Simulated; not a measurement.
## Run report: TiO2, geometry relaxation (part 2 of 2)

The same run, continued: TiO2 (P-4m2, 6 atoms in the cell); DFT PBE, scalar-relativistic, plane waves, PAW, spin-polarised; cutoff 420 eV, 10×10×10 k-mesh, Gaussian smearing of 0.1 eV, collinear spins. The structure was made by a generator; it need not be a known phase. It belongs to a series of runs on one base structure; here: random cell with space group P-4m2 (No. 115).

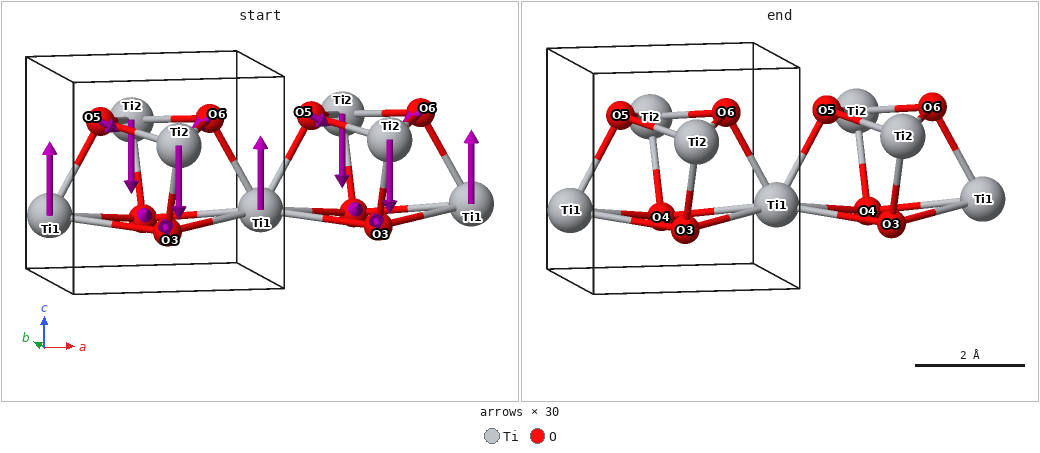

Before (left) and after (right) the relaxation, at one scale (ball-and-stick view of the cell of the calculation, repeated 2 × 1 × 1, seen slightly off an axis). The pink arrows give the displacements (without the part carried along by the change of the cell), magnified 30 times. The largest moves relative to the cell, 0.046 Å, are those of Ti1 and Ti2. Largest moves by element: Ti 0.046 Å, O 0.014 Å. The volume changes by −0.3 %, with a = b 3.971 → 3.885 Å (−2.2 %), c 3.922 → 4.088 Å (+4.2 %). Distances before and after: Ti1–O5 2.406 → 2.538 Å, Ti1–O3 2.249 → 2.201 Å. The space group stays P-4m2 (No. 115). The energy falls by 35.6 meV per cell of the calculation in 10 geometry steps. Largest force component: 0.2 eV/Å at the start, 0.00045 eV/Å at the end. The pressure goes from −1.22 to 0.01 GPa. The basis was re-selected 3 times at an unchanged geometry, which shifts the energy a little without any move. The energy change given includes the shifts at the re-selections in mid-walk, which come without any move. A last SCF at the same geometry on a re-selected plane-wave basis shifts the energy by −0.3 meV per cell of the calculation. (Atoms are counted from 1 in the order of the input.)

```
basis re-selected at this cell: Δ(F+E_penalty+E_count) = -2.738e-4 eV, ΔP = +0.003 GPa vs the last step (what re-selecting the basis moved, of the pressure what is left beyond the Pulay correction that the steps carried, after the strain that the cell walked since its last selection, with what the two solves' SCF thresholds leave and, on support functions, any second-order correction that the steps lacked; it is no measure of the basis error at this ecutwfc). This SCF's stress stands 2.46e-2 GPa from its target on what of the cell is left free (relax.cell.stress_tol is 5.00e-2 GPa) and its largest allowed force component is 4.49e-4 eV/Å (relax.f_tol is 1.00e-2 eV/Å): within both
SCF converged after 6 iterations
Magnetization: 0.0000 μB (24.0000 up, 24.0000 down)
Absolute magnetization: 0.0000 μB (∫|ρ↑−ρ↓|, with the PAW one-centre terms)
Spin contamination: 0.0000 ħ² per cell (⟨S²⟩ above its minimum at these occupations)
Per-site moments (μB) at R_I (Å): [(4.643693205196203e-8, 0.8151815451018056), (4.6436932093921375e-8, 0.8151815451018056), (-1.3617295298938359e-8, 0.7818096331589729), (-1.3617295155114128e-8, 0.7818096331589729), (-1.3617295074084547e-8, 0.7818096331589729), (-1.3617294974602166e-8, 0.7818096331589729)]
Free energy (F): -7268.710812 eV
Harris-Foulkes:  -7268.710812 eV  (|F-HF|=9.09e-12)
Internal energy: -7268.701092 eV  (E = F + TS)
E sigma→0 (E₀):  -7268.705952 eV
Entropy (-TS):   -0.009720 eV (-1.620 meV/atom)
Fermi energy:    11.817736 eV
--- Per-component energies (eV) ---
  E_band       = -338.905510
  E_kinetic    = 1239.857730
  E_local      = -3009.430865  (includes V_loc(G=0)·N_el)
  E_nonlocal   = 204.957673
  E_hartree    = 1161.755994
  E_xc         = -490.191434
  E_vxc        = -620.874866  (∫ρ·V_xc dr)
  E_paw        = -2721.998654  (= ΣΔE_a)
  E_vpaw       = -476.936965  (= ΣTr[D̂ρ^β])
  E_aug_tail   = 0.009805  (compensation charges beyond the density's cutoff)
  E_ewald      = -3653.661342
  E_smearing   = -0.009720  (= −TS)
  E_closure    = -0.000000  (closes the sum)
  Σ components = -7268.710812   (vs F -7268.710812, Δ=0.00e0)
--- Forces (eV/Å), atoms counted from 1 ---
  atom   1  Ti    -0.00000000    -0.00000000     0.00002513
  atom   2  Ti    -0.00000000     0.00000000    -0.00002513
  atom   3  O      0.00000000    -0.00044868     0.00012311
  atom   4  O     -0.00000000     0.00044868     0.00012311
  atom   5  O     -0.00044868     0.00000000    -0.00012311
  atom   6  O      0.00044868     0.00000000    -0.00012311
  max |Σ_I F_I| component: 7.89e-17 eV/Å
--- Stress (GPa, compression-positive) ---
        0.001883      -0.000000      -0.000000
       -0.000000       0.001883      -0.000000
       -0.000000       0.000000       0.024571
  P = ⅓ Tr σ = 0.0094 GPa (0.094 kbar)
--- Band table (eV; the first three rows and the last of 252) ---
  k-point 0 ↑: bands = ["-46.3088", "-46.2639", "-22.7168", "-22.6539", "-22.5511", "-22.5511", "-22.3824", "-22.3824", "-9.8868", "-8.2112", "-5.1606", "-5.1606", "2.7780", "4.1881", "4.6860", "6.1896", "6.1896", "6.3209", "7.4448", "7.4448", "8.7218", "8.8380", "9.9470", "12.7325", "12.7325", "13.2365", "13.4498", "13.4498", "13.8798", "14.2548", "14.8255"]
  k-point 1 ↑: bands = ["-46.3085", "-46.2640", "-22.7187", "-22.6588", "-22.5499", "-22.5499", "-22.3832", "-22.3832", "-9.8375", "-8.2363", "-5.1688", "-5.1688", "2.8134", "3.9421", "4.9775", "6.0999", "6.0999", "6.3579", "7.6076", "7.6076", "8.6116", "8.6645", "9.9867", "12.7567", "12.7567", "13.1710", "13.4331", "13.4331", "13.8140", "14.3600", "14.8301"]
  k-point 2 ↑: bands = ["-46.3077", "-46.2645", "-22.7234", "-22.6720", "-22.5466", "-22.5466", "-22.3854", "-22.3854", "-9.6964", "-8.3146", "-5.1904", "-5.1904", "2.9063", "3.6527", "5.3909", "5.9238", "5.9238", "6.4629", "7.9892", "7.9892", "8.0548", "8.5066", "10.0959", "12.8102", "12.8102", "13.0167", "13.3851", "13.3851", "13.7233", "14.4602", "14.8426"]
  k-point 125 ↓: bands = ["-46.2833", "-46.2833", "-22.7139", "-22.7139", "-22.6495", "-22.5471", "-22.3959", "-22.3936", "-7.5769", "-7.5769", "-7.2282", "-7.1373", "5.2961", "5.2961", "6.0429", "6.2817", "7.1553", "7.3440", "7.6118", "7.6118", "8.4529", "8.4529", "8.5613", "9.8913", "12.2864", "12.4960", "12.4960", "13.4651", "13.4651", "13.5966", "13.6682"]
--- Relaxed structure (11 steps of the walk, 11 accepted, 4 SCFs on fresh bases) ---
  F+E_penalty+E_count = -7268.71081237 eV   max|allowed force component| = 4.487e-4 eV/Å   (the final SCF, on the basis selected at the relaxed cell)
  cell:  # Å, volume = 61.6890 Å³
    - [3.8845424490179457, -1.9338968905493555e-34, 1.856541014927381e-32]
    - [-1.9338968905493555e-34, 3.8845424490179457, 0.0]
    - [1.833690604362916e-32, 0.0, 4.08815840828824]
  atoms:
    - { symbol: Ti, position: [7.387476956097769e-20, 0.49999999999999994, 0.3228860922903167] }
    - { symbol: Ti, position: [0.49999999999999994, 3.7470648275875626e-20, 0.6771139077096835] }
    - { symbol: O, position: [0.49999999999999994, 0.24395358079618104, 0.2529222331084897] }
    - { symbol: O, position: [0.49999999999999994, 0.7560464192038189, 0.2529222331084897] }
    - { symbol: O, position: [0.24395358079618104, 0.49999999999999994, 0.7470777668915104] }
    - { symbol: O, position: [0.7560464192038189, 0.49999999999999994, 0.7470777668915104] }
--- Löwdin populations: 6 sites ---
  site symbol       q [e]    m [muB]
     0     Ti     10.9178     0.0000
     1     Ti     10.9178     0.0000
     2      O      6.4961    -0.0000
     3      O      6.4961    -0.0000
     4      O      6.4961    -0.0000
     5      O      6.4961    -0.0000
  spilling = 0.003748 (of n_electrons = 48.000000)
```

File populations.tsv
```
# site	symbol	l	j	q_up	q_dn
# orbitals = lowdin
# n_electrons = 48.000000
# spilling = 0.003748
0	Ti	0_3S	-	0.975747	0.975747
0	Ti	0_4S	-	0.239654	0.239654
0	Ti	1_3P	-	2.995597	2.995597
0	Ti	2_3D	-	1.247917	1.247917
1	Ti	0_3S	-	0.975747	0.975747
1	Ti	0_4S	-	0.239654	0.239654
1	Ti	1_3P	-	2.995597	2.995597
1	Ti	2_3D	-	1.247917	1.247917
2	O	0_2S	-	0.915553	0.915553
2	O	1_2P	-	2.332503	2.332503
3	O	0_2S	-	0.915553	0.915553
3	O	1_2P	-	2.332503	2.332503
4	O	0_2S	-	0.915553	0.915553
4	O	1_2P	-	2.332503	2.332503
5	O	0_2S	-	0.915553	0.915553
5	O	1_2P	-	2.332503	2.332503
```

Trajectory as extended XYZ (Å, eV, eV/Å), 15 frames, from step=1 to step=15
```
6
Lattice="3.9710 0.0000 0.0000 0.0000 3.9710 0.0000 0.0000 0.0000 3.9221" Properties=species:S:1:pos:R:3:forces:R:3 step=1 energy=-7268.67492 pressure_GPa=-1.22
Ti    0.0000    1.9855    1.2224    0.0000   0.0000  -0.1954
Ti    1.9855    0.0000    2.6997    0.0000   0.0000   0.1954
O     1.9855    0.9562    0.9855    0.0000   0.0771  -0.0941
O     1.9855    3.0148    0.9855    0.0000  -0.0771  -0.0941
O     0.9562    1.9855    2.9366    0.0771   0.0000   0.0941
O     3.0148    1.9855    2.9366   -0.0771   0.0000   0.0941
6
Lattice="3.9501 0.0000 0.0000 0.0000 3.9501 0.0000 0.0000 0.0000 3.9345" Properties=species:S:1:pos:R:3:forces:R:3 step=2 energy=-7268.68985 pressure_GPa=-0.33
Ti    0.0000    1.9750    1.2263    0.0000   0.0000  -0.1847
Ti    1.9750    0.0000    2.7082    0.0000   0.0000   0.1847
O     1.9750    0.9515    0.9864    0.0000   0.1021  -0.0420
O     1.9750    2.9986    0.9864    0.0000  -0.1021  -0.0420
O     0.9515    1.9750    2.9481    0.1021   0.0000   0.0420
O     2.9986    1.9750    2.9481   -0.1021   0.0000   0.0420
6
Lattice="3.8906 0.0000 0.0000 0.0000 3.8906 0.0000 0.0000 0.0000 4.0320" Properties=species:S:1:pos:R:3:forces:R:3 step=3 energy=-7268.70062 pressure_GPa=-0.85
Ti    0.0000    1.9453    1.2482    0.0000   0.0000   0.2582
Ti    1.9453    0.0000    2.7837    0.0000   0.0000  -0.2582
O     1.9453    0.9424    1.0164    0.0000   0.0276   0.0403
O     1.9453    2.9482    1.0164    0.0000  -0.0276   0.0403
O     0.9424    1.9453    3.0155    0.0276   0.0000  -0.0403
O     2.9482    1.9453    3.0155   -0.0276   0.0000  -0.0403
6
Lattice="3.9034 0.0000 0.0000 0.0000 3.9034 0.0000 0.0000 0.0000 3.9951" Properties=species:S:1:pos:R:3:forces:R:3 step=4 energy=-7268.70836 pressure_GPa=0.47
Ti    0.0000    1.9517    1.2460    0.0000   0.0000   0.0135
Ti    1.9517    0.0000    2.7491    0.0000   0.0000  -0.0135
O     1.9517    0.9455    1.0058    0.0000   0.0210  -0.0288
O     1.9517    2.9579    1.0058    0.0000  -0.0210  -0.0288
O     0.9455    1.9517    2.9893    0.0210   0.0000   0.0288
O     2.9579    1.9517    2.9893   -0.0210   0.0000   0.0288
6
Lattice="3.9030 0.0000 0.0000 0.0000 3.9030 0.0000 0.0000 0.0000 4.0080" Properties=species:S:1:pos:R:3:forces:R:3 step=5 energy=-7268.70830 pressure_GPa=0.12
Ti    0.0000    1.9515    1.2572    0.0000   0.0000   0.0194
Ti    1.9515    0.0000    2.7507    0.0000   0.0000  -0.0194
O     1.9515    0.9465    1.0084    0.0000   0.0092   0.0025
O     1.9515    2.9564    1.0084    0.0000  -0.0092   0.0025
O     0.9465    1.9515    2.9995    0.0092   0.0000  -0.0025
O     2.9564    1.9515    2.9995   -0.0092   0.0000  -0.0025
6
Lattice="3.8983 0.0000 0.0000 0.0000 3.8983 0.0000 0.0000 0.0000 4.0305" Properties=species:S:1:pos:R:3:forces:R:3 step=6 energy=-7268.70784 pressure_GPa=0.09
Ti    0.0000    1.9491    1.2774    0.0000   0.0000  -0.0033
Ti    1.9491    0.0000    2.7532    0.0000   0.0000   0.0033
O     1.9491    0.9473    1.0156    0.0000   0.0032  -0.0028
O     1.9491    2.9510    1.0156    0.0000  -0.0032  -0.0028
O     0.9473    1.9491    3.0150    0.0032   0.0000   0.0028
O     2.9510    1.9491    3.0150   -0.0032   0.0000   0.0028
6
Lattice="3.8989 0.0000 0.0000 0.0000 3.8989 0.0000 0.0000 0.0000 4.0319" Properties=species:S:1:pos:R:3:forces:R:3 step=7 energy=-7268.70765 pressure_GPa=-0.01
Ti    0.0000    1.9495    1.2785    0.0000   0.0000  -0.0005
Ti    1.9495    0.0000    2.7535    0.0000   0.0000   0.0005
O     1.9495    0.9476    1.0160    0.0000   0.0001  -0.0006
O     1.9495    2.9513    1.0160    0.0000  -0.0001  -0.0006
O     0.9476    1.9495    3.0160    0.0001   0.0000   0.0006
O     2.9513    1.9495    3.0160   -0.0001   0.0000   0.0006
6
Lattice="3.8989 0.0000 0.0000 0.0000 3.8989 0.0000 0.0000 0.0000 4.0319" Properties=species:S:1:pos:R:3:forces:R:3 step=8 energy=-7268.70932 pressure_GPa=0.01
Ti    0.0000    1.9495    1.2785    0.0000   0.0000  -0.0012
Ti    1.9495    0.0000    2.7535    0.0000   0.0000   0.0012
O     1.9495    0.9476    1.0160    0.0000   0.0000  -0.0010
O     1.9495    2.9513    1.0160    0.0000   0.0000  -0.0010
O     0.9476    1.9495    3.0160    0.0000   0.0000   0.0010
O     2.9513    1.9495    3.0160    0.0000   0.0000   0.0010
6
Lattice="3.8893 0.0000 0.0000 0.0000 3.8893 0.0000 0.0000 0.0000 4.0637" Properties=species:S:1:pos:R:3:forces:R:3 step=9 energy=-7268.70924 pressure_GPa=0.06
Ti    0.0000    1.9446    1.3019    0.0000   0.0000  -0.0001
Ti    1.9446    0.0000    2.7618    0.0000   0.0000   0.0001
O     1.9446    0.9473    1.0258    0.0000   0.0018   0.0041
O     1.9446    2.9420    1.0258    0.0000  -0.0018   0.0041
O     0.9473    1.9446    3.0379    0.0018   0.0000  -0.0041
O     2.9420    1.9446    3.0379   -0.0018   0.0000  -0.0041
6
Lattice="3.8878 0.0000 0.0000 0.0000 3.8878 0.0000 0.0000 0.0000 4.0719" Properties=species:S:1:pos:R:3:forces:R:3 step=10 energy=-7268.70886 pressure_GPa=0.01
Ti    0.0000    1.9439    1.3080    0.0000   0.0000   0.0003
Ti    1.9439    0.0000    2.7639    0.0000   0.0000  -0.0003
O     1.9439    0.9475    1.0286    0.0000  -0.0008   0.0012
O     1.9439    2.9403    1.0286    0.0000   0.0008   0.0012
O     0.9475    1.9439    3.0433   -0.0008   0.0000  -0.0012
O     2.9403    1.9439    3.0433    0.0008   0.0000  -0.0012
6
Lattice="3.8878 0.0000 0.0000 0.0000 3.8878 0.0000 0.0000 0.0000 4.0719" Properties=species:S:1:pos:R:3:forces:R:3 step=11 energy=-7268.71060 pressure_GPa=0.06
Ti    0.0000    1.9439    1.3080    0.0000   0.0000   0.0002
Ti    1.9439    0.0000    2.7639    0.0000   0.0000  -0.0002
O     1.9439    0.9475    1.0286    0.0000  -0.0009   0.0010
O     1.9439    2.9403    1.0286    0.0000   0.0009   0.0010
O     0.9475    1.9439    3.0433   -0.0009   0.0000  -0.0010
O     2.9403    1.9439    3.0433    0.0009   0.0000  -0.0010
6
Lattice="3.8854 0.0000 0.0000 0.0000 3.8854 0.0000 0.0000 0.0000 4.0838" Properties=species:S:1:pos:R:3:forces:R:3 step=12 energy=-7268.71010 pressure_GPa=0.00
Ti    0.0000    1.9427    1.3168    0.0000   0.0000   0.0000
Ti    1.9427    0.0000    2.7670    0.0000   0.0000   0.0000
O     1.9427    0.9475    1.0325    0.0000   0.0018   0.0005
O     1.9427    2.9379    1.0325    0.0000  -0.0018   0.0005
O     0.9475    1.9427    3.0512    0.0018   0.0000  -0.0005
O     2.9379    1.9427    3.0512   -0.0018   0.0000  -0.0005
6
Lattice="3.8854 0.0000 0.0000 0.0000 3.8854 0.0000 0.0000 0.0000 4.0838" Properties=species:S:1:pos:R:3:forces:R:3 step=13 energy=-7268.71074 pressure_GPa=0.02
Ti    0.0000    1.9427    1.3168    0.0000   0.0000  -0.0001
Ti    1.9427    0.0000    2.7670    0.0000   0.0000   0.0001
O     1.9427    0.9475    1.0325    0.0000   0.0018   0.0004
O     1.9427    2.9379    1.0325    0.0000  -0.0018   0.0004
O     0.9475    1.9427    3.0512    0.0018   0.0000  -0.0004
O     2.9379    1.9427    3.0512   -0.0018   0.0000  -0.0004
6
Lattice="3.8845 0.0000 0.0000 0.0000 3.8845 0.0000 0.0000 0.0000 4.0882" Properties=species:S:1:pos:R:3:forces:R:3 step=14 energy=-7268.71054 pressure_GPa=0.01
Ti    0.0000    1.9423    1.3200    0.0000   0.0000   0.0000
Ti    1.9423    0.0000    2.7681    0.0000   0.0000   0.0000
O     1.9423    0.9476    1.0340    0.0000  -0.0004   0.0001
O     1.9423    2.9369    1.0340    0.0000   0.0004   0.0001
O     0.9476    1.9423    3.0542   -0.0004   0.0000  -0.0001
O     2.9369    1.9423    3.0542    0.0004   0.0000  -0.0001
6
Lattice="3.8845 0.0000 0.0000 0.0000 3.8845 0.0000 0.0000 0.0000 4.0882" Properties=species:S:1:pos:R:3:forces:R:3 step=15 energy=-7268.71081 pressure_GPa=0.01
Ti    0.0000    1.9423    1.3200    0.0000   0.0000   0.0000
Ti    1.9423    0.0000    2.7681    0.0000   0.0000   0.0000
O     1.9423    0.9476    1.0340    0.0000  -0.0004   0.0001
O     1.9423    2.9369    1.0340    0.0000   0.0004   0.0001
O     0.9476    1.9423    3.0542   -0.0004   0.0000  -0.0001
O     2.9369    1.9423    3.0542    0.0004   0.0000  -0.0001
```

This output came from the following input.

Input
```yaml
crystal:
  lattice:
    - [3.9709869257, 0.0, 0.0]
    - [0.0, 3.9709869257, 0.0]
    - [0.0, 0.0, 3.9221117967]
  atoms:
    - { symbol: Ti, position: [0.0, 0.5, 0.3116633653] }
    - { symbol: Ti, position: [0.5, 0.0, 0.6883366347] }
    - { symbol: O, position: [0.5, 0.2408018387, 0.2512794655], spin: 0.18 }
    - { symbol: O, position: [0.5, 0.7591981613, 0.2512794655], spin: 0.18 }
    - { symbol: O, position: [0.2408018387, 0.5, 0.7487205345], spin: 0.18 }
    - { symbol: O, position: [0.7591981613, 0.5, 0.7487205345], spin: 0.18 }
basis:
  ecutwfc: 420
kpoints:
  mp_grid: { grid: [10, 10, 10] }
hamiltonian:
  xc: pbe
scf:
  occupations: { method: gaussian, width: 0.1 }
output:
  forces: true
  stress: true
  eigenvalues: true
  populations: true
magnetization:
  spin_polarized: true
relax:
  adjacent_minimum: "off"
  f_tol: 0.01
  max_steps: 80
  cell: { stress_tol: 0.05 }
```

Run as:
```bash
dft run input.yaml --threads 1 --pin off --max-ram 2560MiB --backend cpu --events-out ev --progress --plain --runs-dir out
```

Results in brief

- outcome: converged
- space group (tolerance 0.01 Å): P-4m2 (115)
- electrons treated: 48
- free energy: −7268.7108 eV
- Fermi energy: 11.818 eV
- gap on the k-point mesh: none (metallic)
- net moment of the cell: 0.00 μB
- integrated absolute moment: 0.00 μB
- pressure: 0.01 GPa
- final volume: 61.69 Å³
- largest force (length of the vector) at the end: under 0.001 eV/Å
- final cell: a = 3.885 Å, b = 3.885 Å, c = 4.088 Å, α = 90.00°, β = 90.00°, γ = 90.00°
- hardware: 1 thread of Intel Xeon (Granite Rapids), 176 GiB of memory available, shared host
- wall time: 8.3 min
- peak memory: 0.63 GiB

The program warns: starting moments were lost or changed.
